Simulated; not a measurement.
## Molecular dynamics of ZrSe$_{2}$ (part 1 of 2)

System: ZrSe$_{2}$ (P-3m1, 12 atoms in the cell).
Method: DFT, r2SCAN, plane waves, PAW, no spin polarisation.

The structure was built on a prototype by a generator. The geometry comes from this level: r2scan-rvv10. It belongs to a series of runs on one base structure; here: nve at 800 K. Figures and captions count atoms from 1; the log counts them from 0 in places.

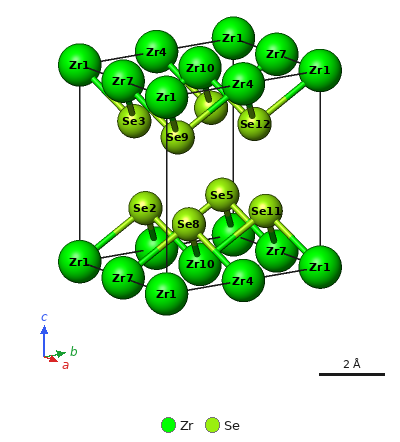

The input geometry (ball-and-stick view of the cell of the calculation, seen slightly off an axis; atoms are numbered from 1 in the order of the input). An atom can appear more than once, as a periodic image. Near neighbours in the periodic cell (some may lie outside the picture): Zr has 6 Se at 2.69 Å; Se has 3 Zr at 2.69 Å.

## Summary

| quantity | value |
| --- | --- |
| outcome | finished |
| mean temperature over the second half | 285 K |
| trajectory | 40 steps, 80 fs |
| ensemble | nve |
| temperature in the input | 800 K |
| time step | 2.0 fs |
| space group of the start (tolerance 0.01 Å) | P-3m1 (164) |
| electrons treated | 176 |
| potential energy (free energy of the electrons) (last step) | −60623.3232 eV |
| Fermi energy (last step) | 8.914 eV |
| largest force (length of the vector) (last step) | 1.767 eV/Å |
| hardware | 4 threads of Arm Neoverse V2, 112 GiB of memory available, shared host |
| wall time | 6.7 min (CPU time 26 min) |
| peak memory | 1.8 GiB |

## Notes

The k-point mesh may be coarse for a cell of this size, so the results may not be converged. So short a trajectory is not equilibrated.

## The input
```yaml
crystal:
  lattice:
    - [7.5762246435, 0.0, 0.0]
    - [-3.7881123217, 6.561203006, 0.0]
    - [0.0, 0.0, 6.1800626954]
  atoms:
    - { symbol: Zr, position: [0.0, 0.0, 0.0] }
    - { symbol: Se, position: [0.1666666667, 0.3333333333, 0.2538098229] }
    - { symbol: Se, position: [0.3333333333, 0.1666666667, 0.7461901771] }
    - { symbol: Zr, position: [0.0, 0.5, 0.0] }
    - { symbol: Se, position: [0.1666666667, 0.8333333333, 0.2538098229] }
    - { symbol: Se, position: [0.3333333333, 0.6666666667, 0.7461901771] }
    - { symbol: Zr, position: [0.5, 0.0, 0.0] }
    - { symbol: Se, position: [0.6666666667, 0.3333333333, 0.2538098229] }
    - { symbol: Se, position: [0.8333333333, 0.1666666667, 0.7461901771] }
    - { symbol: Zr, position: [0.5, 0.5, 0.0] }
    - { symbol: Se, position: [0.6666666667, 0.8333333333, 0.2538098229] }
    - { symbol: Se, position: [0.8333333333, 0.6666666667, 0.7461901771] }
kpoints:
  mp_grid: { grid: [3, 3, 2] }
hamiltonian:
  xc: r2scan
scf:
  occupations: { method: fermi_dirac, width: 0.069 }
md:
  ensemble: nve
  temperature: 800
  timestep: 2.0
  n_steps: 40
  initial_velocities: maxwell_boltzmann
  seed: 9622
```

Launch command:
```bash
dft run input.yaml --threads 4 --pin off --max-ram 3686MiB --backend cpu --events-out ev --progress --plain --runs-dir out
```

## What the program printed
```
Warning: md: disabling space-group detection — thermal motion breaks the input geometry's symmetry, so no spatial operation reduces the k-mesh or symmetrises the density; time reversal is kept, so that k and −k are solved as one point where they differ and the mesh holds both, and exact exchange and, on two spinor components, a DFT+U term hold to it where the run has them: on two components no moment then forms, and a state that bears one, which a typed moment (crystal.atoms[].spin; refused beside efield: under a hybrid functional) reaches, can lie lower, under hf by electronvolts; crystal.symmetry.detect: false (a key that needs symmetry detection or time reversal refuses this as the deck is read) with time_reversal: false beside it drops time reversal too
Engine: dft, aarch64-unknown-linux-gnu
Pseudopotentials: kind: paw
Pseudopotential: Zr, paw, valence charge 12, recommended cutoff 500 eV (meta_gga), Zr.paw
Pseudopotential: Se, paw, valence charge 16, recommended cutoff 500 eV (meta_gga), Se.paw
Functional definition: r2SCAN
  parameter k0 = 0.174
  parameter k1 = 0.065
  parameter a1 = 4.9479
  exchange = r2scan_x(k0 = k0, k1 = k1, a1 = a1)
  correlation = r2scan_c
Crystal: 12 atoms, lattice volume = 307.206 Å³
Basis set: ecut = 500 eV, 7721 PW (Γ), exchange–correlation on 240×240×192 points (64 copies of the dense FFT grid, shifted against one another)
Bands: 106, of which v1, the nominal top of the filled ones, is band 88 counted from 1 (87 counted from 0)
Symmetry: 1 space group operations
k-points: 10 of 18 (time reversal used)
Non-local potential: Zr, projectors of the file, l = 0: 3, l = 1: 2, l = 2: 2, l = 3: 2
Non-local potential: Se, projectors of the file, l = 0: 2, l = 1: 2, l = 2: 3, l = 3: 1
PAW form: soft (Blöchl's): semilocal exchange-correlation on the pseudo side does not see the compensation charge
PAW frozen core: Zr, regenerated for the run's functional (the file was generated under x = pbe(κ = 0.804, μ = 0.2195149727645171), c = pbe(β = 0.06672455060314922))
PAW frozen core: Se, regenerated for the run's functional (the file was generated under x = pbe(κ = 0.804, μ = 0.2195149727645171), c = pbe(β = 0.06672455060314922))
PAW one-centre angular grid: Zr, 590 points (default); XC on 160 Gauss nodes
PAW one-centre angular grid: Se, 590 points (default); XC on 160 Gauss nodes
Initial density: superposition of atomic densities (neutral atoms: chi_scale 0, normalization atom), corrected by the library's trained network
Initial wavefunctions: pseudopotential atomic-orbital guess
Functional: x = r2scan, c = r2scan; τ floored in thin density (d = 2e-4 eV/Å³)
SCF iter   1: F=—  HF=-60624.002772 eV  |F-HF|=—  |Δ(HF+E_count)|=         —  Δρ=1.06e-2  dr2=1.00e0  dr2_τ=9.36e-2  ethr=1.77e-3  ⟨swp⟩=5.2  Hψ=3341  notcnv=0  defer=15
preconditioner: auto → Resta (q_TF=auto, 2.486 Å⁻¹)  ε∞=5.1  [insulator: Δε(μ)=0.824 eV  Ē_g=8.352 eV  σ=0.069 eV  W_gap=0.99  n_scr=70 (ndim 8)  ℏωp=16.9 eV  f_vac=0.061  D(μ)=0.02/eV (n_scr^D=0)  ε∞_Penn≈5.1]
SCF iter   2: F=—  HF=-60623.937069 eV  |F-HF|=—  |Δ(HF+E_count)|=   6.57e-2  Δρ=3.22e-3  dr2=3.39e-2  dr2_τ=1.87e-2  ethr=5.70e-4  ⟨swp⟩=3.1  Hψ=1592  notcnv=0  defer=60
SCF iter   3: F=—  HF=-60623.944183 eV  |F-HF|=—  |Δ(HF+E_count)|=   7.11e-3  Δρ=1.66e-3  dr2=6.30e-3  dr2_τ=3.84e-4  ethr=1.93e-5  ⟨swp⟩=2.0  Hψ=1865  notcnv=0  defer=30
automatic band count: iteration 3 solves 103 bands in place of 106: the levels show a gap, and the empty bands left out lie too high to hold charge; the band table lists the bands solved (type scf.n_extra_bands for more)
SCF iter   4: F=—  HF=-60623.946247 eV  |F-HF|=—  |Δ(HF+E_count)|=   2.06e-3  Δρ=5.56e-4  dr2=6.07e-4  dr2_τ=3.83e-5  ethr=3.58e-6  ⟨swp⟩=2.0  Hψ=1317  notcnv=0  defer=30
SCF iter   5: F=—  HF=-60623.946570 eV  |F-HF|=—  |Δ(HF+E_count)|=   3.23e-4  Δρ=1.07e-4  dr2=4.27e-5  dr2_τ=2.73e-6  ethr=3.45e-7  ⟨swp⟩=3.0  Hψ=1968  notcnv=0  defer=30
SCF iter   6: F=—  HF=-60623.946592 eV  |F-HF|=—  |Δ(HF+E_count)|=   2.16e-5  Δρ=2.43e-5  dr2=1.91e-6  dr2_τ=1.34e-7  ethr=2.43e-8  ⟨swp⟩=2.0  Hψ=1320  notcnv=0  defer=30
SCF iter   7: F=—  HF=-60623.946877 eV  |F-HF|=—  |Δ(HF+E_count)|=   2.86e-4  Δρ=5.13e-6  dr2=2.10e-7  dr2_τ=9.38e-9  ethr=1.08e-9  ⟨swp⟩=2.0  Hψ=1886  notcnv=0  defer=30
SCF iter   8: F=-60623.946877 eV  HF=-60623.946877 eV  |F-HF|=2.45e-9  |Δ(HF+E_count)|=   3.15e-8  Δρ=1.14e-6  dr2=7.30e-9  dr2_τ=3.05e-10  ethr=6.82e-12  ⟨swp⟩=3.0  Hψ=4106  notcnv=0
SCF 1 converged in 8 iterations: F = -60623.946877 eV  dr2 = 7.30e-9
  greatest PAW one-centre occupation: 1.000 electrons in one spin orbital (limit 2), on the Se atom at site 10 (counted from 0), in its partial waves of l = 2
md step     0: t =     0.00 fs  T =   800.0 K  F+E_penalty+E_count = -60623.94687719 eV  E_kin = 1.137488 eV  conserved = -60622.80938920 eV  (8 SCF iters)
Initial density: handed on by an earlier stage of this run
Initial wavefunctions: those handed on with the density
iter 1 solved again at ethr=1.21e-6 eV; its pass at ethr=3.10e-3 eV (dr2=2.14e-3 eV) is discarded
SCF iter   1: F=—  HF=-60623.939028 eV  |F-HF|=—  |Δ(HF+E_count)|=         —  Δρ=9.18e-4  dr2=2.14e-3  dr2_τ=1.19e-2  ethr=1.21e-6  ⟨swp⟩=2.6  Hψ=5168  notcnv=0
automatic band count: iteration 1 solves 103 bands in place of 106: the levels show a gap, and the empty bands left out lie too high to hold charge; the band table lists the bands solved (type scf.n_extra_bands for more)
preconditioner: auto → Resta (q_TF=auto, 2.486 Å⁻¹)  ε∞=5.8  [insulator: Δε(μ)=0.604 eV  Ē_g=7.772 eV  σ=0.069 eV  W_gap=0.97  n_scr=70 (ndim 8)  ℏωp=16.9 eV  f_vac=0.066  D(μ)=0.11/eV (n_scr^D=0)  ε∞_Penn≈5.8]
SCF iter   2: F=—  HF=-60623.944122 eV  |F-HF|=—  |Δ(HF+E_count)|=   5.09e-3  Δρ=5.10e-4  dr2=6.15e-4  dr2_τ=1.91e-5  ethr=1.21e-6  ⟨swp⟩=2.0  Hψ=1910  notcnv=0
SCF iter   3: F=—  HF=-60623.944100 eV  |F-HF|=—  |Δ(HF+E_count)|=   2.20e-5  Δρ=8.48e-5  dr2=2.32e-5  dr2_τ=2.82e-6  ethr=3.49e-7  ⟨swp⟩=2.0  Hψ=1870  notcnv=0
SCF iter   4: F=—  HF=-60623.944117 eV  |F-HF|=—  |Δ(HF+E_count)|=   1.67e-5  Δρ=3.59e-5  dr2=3.44e-6  dr2_τ=2.38e-7  ethr=1.32e-8  ⟨swp⟩=2.0  Hψ=1870  notcnv=0
SCF iter   5: F=—  HF=-60623.944399 eV  |F-HF|=—  |Δ(HF+E_count)|=   2.83e-4  Δρ=1.07e-5  dr2=4.86e-7  dr2_τ=2.43e-8  ethr=1.95e-9  ⟨swp⟩=2.0  Hψ=1870  notcnv=0
SCF iter   6: F=—  HF=-60623.944399 eV  |F-HF|=—  |Δ(HF+E_count)|=   8.16e-8  Δρ=3.62e-6  dr2=4.80e-8  dr2_τ=2.88e-9  ethr=2.76e-10  ⟨swp⟩=2.0  Hψ=1870  notcnv=0
SCF iter   7: F=-60623.944399 eV  HF=-60623.944399 eV  |F-HF|=3.15e-9  |Δ(HF+E_count)|=   2.74e-8  Δρ=1.34e-6  dr2=1.16e-8  dr2_τ=9.53e-10  ethr=6.82e-12  ⟨swp⟩=4.0  Hψ=3713  notcnv=0
SCF 2 converged in 7 iterations: F = -60623.944399 eV  dr2 = 1.16e-8
  greatest PAW one-centre occupation: 1.000 electrons in one spin orbital (limit 2), on the Se atom at site 11 (counted from 0), in its partial waves of l = 2
md step     1: t =     2.00 fs  T =   798.2 K  F+E_penalty+E_count = -60623.94439947 eV  E_kin = 1.134986 eV  conserved = -60622.80941310 eV  (7 SCF iters)
[... from here on the SCF iterations and repeated set-up lines of each step are left out, up to the last step ...]
SCF 3 converged in 8 iterations: F = -60623.933426 eV  dr2 = 1.20e-9
md step     2: t =     4.00 fs  T =   790.5 K  F+E_penalty+E_count = -60623.93342586 eV  E_kin = 1.123998 eV  conserved = -60622.80942823 eV  (8 SCF iters)
SCF 4 converged in 8 iterations: F = -60623.913832 eV  dr2 = 1.19e-9
md step     3: t =     6.00 fs  T =   776.7 K  F+E_penalty+E_count = -60623.91383157 eV  E_kin = 1.104398 eV  conserved = -60622.80943310 eV  (8 SCF iters)
SCF 5 converged in 8 iterations: F = -60623.885671 eV  dr2 = 1.15e-9
md step     4: t =     8.00 fs  T =   756.9 K  F+E_penalty+E_count = -60623.88567131 eV  E_kin = 1.076246 eV  conserved = -60622.80942546 eV  (8 SCF iters)
SCF 6 converged in 4 iterations: F = -60623.849204 eV  dr2 = 9.75e-10
md step     5: t =    10.00 fs  T =   731.3 K  F+E_penalty+E_count = -60623.84920422 eV  E_kin = 1.039801 eV  conserved = -60622.80940356 eV  (4 SCF iters)
SCF 7 converged in 2 iterations: F = -60623.804916 eV  dr2 = 9.59e-9
md step     6: t =    12.00 fs  T =   700.2 K  F+E_penalty+E_count = -60623.80491566 eV  E_kin = 0.995550 eV  conserved = -60622.80936592 eV  (2 SCF iters)
SCF 8 converged in 3 iterations: F = -60623.753534 eV  dr2 = 2.79e-9
md step     7: t =    14.00 fs  T =   664.1 K  F+E_penalty+E_count = -60623.75353359 eV  E_kin = 0.944221 eV  conserved = -60622.80931235 eV  (3 SCF iters)
SCF 9 converged in 2 iterations: F = -60623.696036 eV  dr2 = 9.94e-9
md step     8: t =    16.00 fs  T =   623.7 K  F+E_penalty+E_count = -60623.69603617 eV  E_kin = 0.886793 eV  conserved = -60622.80924326 eV  (2 SCF iters)
SCF 10 converged in 3 iterations: F = -60623.633648 eV  dr2 = 2.32e-9
md step     9: t =    18.00 fs  T =   579.9 K  F+E_penalty+E_count = -60623.63364764 eV  E_kin = 0.824489 eV  conserved = -60622.80915875 eV  (3 SCF iters)
SCF 11 converged in 7 iterations: F = -60623.567819 eV  dr2 = 8.57e-9
md step    10: t =    20.00 fs  T =   533.6 K  F+E_penalty+E_count = -60623.56781928 eV  E_kin = 0.758759 eV  conserved = -60622.80906035 eV  (7 SCF iters)
SCF 12 converged in 3 iterations: F = -60623.500193 eV  dr2 = 4.66e-9
md step    11: t =    22.00 fs  T =   486.2 K  F+E_penalty+E_count = -60623.50019341 eV  E_kin = 0.691241 eV  conserved = -60622.80895229 eV  (3 SCF iters)
SCF 13 converged in 3 iterations: F = -60623.432549 eV  dr2 = 2.62e-9
md step    12: t =    24.00 fs  T =   438.7 K  F+E_penalty+E_count = -60623.43254868 eV  E_kin = 0.623709 eV  conserved = -60622.80883959 eV  (3 SCF iters)
SCF 14 converged in 3 iterations: F = -60623.366728 eV  dr2 = 3.60e-9
md step    13: t =    26.00 fs  T =   392.4 K  F+E_penalty+E_count = -60623.36672788 eV  E_kin = 0.558001 eV  conserved = -60622.80872718 eV  (3 SCF iters)
SCF 15 converged in 2 iterations: F = -60623.304551 eV  dr2 = 6.96e-9
md step    14: t =    28.00 fs  T =   348.8 K  F+E_penalty+E_count = -60623.30455114 eV  E_kin = 0.495930 eV  conserved = -60622.80862152 eV  (2 SCF iters)
SCF 16 converged in 3 iterations: F = -60623.247720 eV  dr2 = 1.40e-9
md step    15: t =    30.00 fs  T =   308.9 K  F+E_penalty+E_count = -60623.24772048 eV  E_kin = 0.439192 eV  conserved = -60622.80852883 eV  (3 SCF iters)
SCF 17 converged in 2 iterations: F = -60623.197723 eV  dr2 = 5.55e-9
md step    16: t =    32.00 fs  T =   273.8 K  F+E_penalty+E_count = -60623.19772326 eV  E_kin = 0.389269 eV  conserved = -60622.80845423 eV  (2 SCF iters)
SCF 18 converged in 3 iterations: F = -60623.155744 eV  dr2 = 2.48e-9
md step    17: t =    34.00 fs  T =   244.3 K  F+E_penalty+E_count = -60623.15574443 eV  E_kin = 0.347341 eV  conserved = -60622.80840305 eV  (3 SCF iters)
SCF 19 converged in 2 iterations: F = -60623.122597 eV  dr2 = 3.73e-9
md step    18: t =    36.00 fs  T =   221.0 K  F+E_penalty+E_count = -60623.12259681 eV  E_kin = 0.314218 eV  conserved = -60622.80837838 eV  (2 SCF iters)
SCF 20 converged in 3 iterations: F = -60623.098677 eV  dr2 = 1.58e-9
md step    19: t =    38.00 fs  T =   204.2 K  F+E_penalty+E_count = -60623.09867725 eV  E_kin = 0.290297 eV  conserved = -60622.80838057 eV  (3 SCF iters)
SCF 21 converged in 7 iterations: F = -60623.083954 eV  dr2 = 6.96e-9
md step    20: t =    40.00 fs  T =   193.8 K  F+E_penalty+E_count = -60623.08395397 eV  E_kin = 0.275546 eV  conserved = -60622.80840809 eV  (7 SCF iters)
SCF 22 converged in 3 iterations: F = -60623.077987 eV  dr2 = 5.22e-9
md step    21: t =    42.00 fs  T =   189.6 K  F+E_penalty+E_count = -60623.07798670 eV  E_kin = 0.269529 eV  conserved = -60622.80845797 eV  (3 SCF iters)
SCF 23 converged in 3 iterations: F = -60623.079976 eV  dr2 = 1.75e-9
md step    22: t =    44.00 fs  T =   190.9 K  F+E_penalty+E_count = -60623.07997637 eV  E_kin = 0.271450 eV  conserved = -60622.80852597 eV  (3 SCF iters)
SCF 24 converged in 3 iterations: F = -60623.088839 eV  dr2 = 2.27e-9
md step    23: t =    46.00 fs  T =   197.1 K  F+E_penalty+E_count = -60623.08883851 eV  E_kin = 0.280233 eV  conserved = -60622.80860600 eV  (3 SCF iters)
SCF 25 converged in 2 iterations: F = -60623.103292 eV  dr2 = 8.58e-9
md step    24: t =    48.00 fs  T =   207.2 K  F+E_penalty+E_count = -60623.10329192 eV  E_kin = 0.294600 eV  conserved = -60622.80869170 eV  (2 SCF iters)
SCF 26 converged in 3 iterations: F = -60623.121953 eV  dr2 = 2.63e-9
md step    25: t =    50.00 fs  T =   220.3 K  F+E_penalty+E_count = -60623.12195302 eV  E_kin = 0.313176 eV  conserved = -60622.80877745 eV  (3 SCF iters)
SCF 27 converged in 2 iterations: F = -60623.143427 eV  dr2 = 4.71e-9
md step    26: t =    52.00 fs  T =   235.3 K  F+E_penalty+E_count = -60623.14342681 eV  E_kin = 0.334568 eV  conserved = -60622.80885833 eV  (2 SCF iters)
SCF 28 converged in 3 iterations: F = -60623.166388 eV  dr2 = 3.08e-9
md step    27: t =    54.00 fs  T =   251.4 K  F+E_penalty+E_count = -60623.16638780 eV  E_kin = 0.357458 eV  conserved = -60622.80893004 eV  (3 SCF iters)
SCF 29 converged in 2 iterations: F = -60623.189645 eV  dr2 = 4.39e-9
md step    28: t =    56.00 fs  T =   267.7 K  F+E_penalty+E_count = -60623.18964539 eV  E_kin = 0.380656 eV  conserved = -60622.80898939 eV  (2 SCF iters)
SCF 30 converged in 3 iterations: F = -60623.212191 eV  dr2 = 1.94e-9
md step    29: t =    58.00 fs  T =   283.5 K  F+E_penalty+E_count = -60623.21219104 eV  E_kin = 0.403156 eV  conserved = -60622.80903500 eV  (3 SCF iters)
SCF 31 converged in 8 iterations: F = -60623.233227 eV  dr2 = 7.90e-10
md step    30: t =    60.00 fs  T =   298.3 K  F+E_penalty+E_count = -60623.23322706 eV  E_kin = 0.424161 eV  conserved = -60622.80906647 eV  (8 SCF iters)
SCF 32 converged in 2 iterations: F = -60623.252178 eV  dr2 = 1.11e-8
md step    31: t =    62.00 fs  T =   311.6 K  F+E_penalty+E_count = -60623.25217794 eV  E_kin = 0.443094 eV  conserved = -60622.80908382 eV  (2 SCF iters)
SCF 33 converged in 3 iterations: F = -60623.268686 eV  dr2 = 3.17e-9
md step    32: t =    64.00 fs  T =   323.2 K  F+E_penalty+E_count = -60623.26868638 eV  E_kin = 0.459598 eV  conserved = -60622.80908838 eV  (3 SCF iters)
SCF 34 converged in 2 iterations: F = -60623.282597 eV  dr2 = 7.92e-9
md step    33: t =    66.00 fs  T =   333.0 K  F+E_penalty+E_count = -60623.28259705 eV  E_kin = 0.473515 eV  conserved = -60622.80908181 eV  (2 SCF iters)
SCF 35 converged in 3 iterations: F = -60623.293932 eV  dr2 = 6.22e-9
```
